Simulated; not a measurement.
System: Br.

```yaml
crystal:
  lattice:
    - [4.71008, 0.00000, 0.00000]
    - [0.00000, 4.71008, 0.00000]
    - [0.00000, 0.00000, 4.71008]
  atoms:
    - { symbol: Br, position: [0.00000, 0.00000, 0.00000] }
    - { symbol: Br, position: [0.50000, 0.50000, 0.00000] }
    - { symbol: Br, position: [0.50000, 0.00000, 0.50000] }
    - { symbol: Br, position: [0.00000, 0.50000, 0.50000] }
```

Space group Fm-3m; built by placing these elements on a known structure type; computed without spin polarisation.

Level of theory: DFT, PAW plane waves, r2SCAN.

Question: What can the converged valence pseudo-density and electron localisation function tell about the bonding?

Answer: Br–Br (3.33 Å): ρ at the midpoint is about 0.1 e/Å³; the ELF is about 0.10 at the midpoint (no localised pair shows between them).

Question: Does the calculation give a band gap?

Answer: It has no gap at the Fermi level at this level of theory.

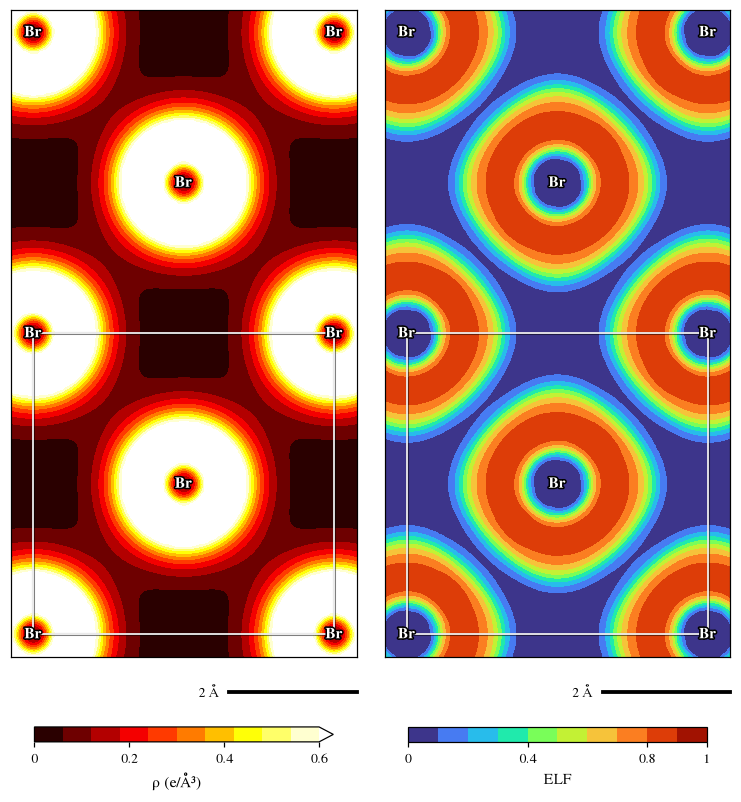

Computed valence pseudo-density and electron localisation function on the (100) plane of the conventional cell, in this order. 

The density is the valence pseudo-density of a PAW calculation; it isn't the true density close to the nuclei.

Run time: the run behind this took 17 s of wall time on 2 threads of Arm Neoverse N1, with a peak memory of 0.37 GiB. Launch command: `dft run input.yaml --threads 2 --pin off --max-ram 2560MiB --backend cpu --events-out ev --progress --plain --runs-dir out`. The host was shared, so the time is rough. The program was a development build.
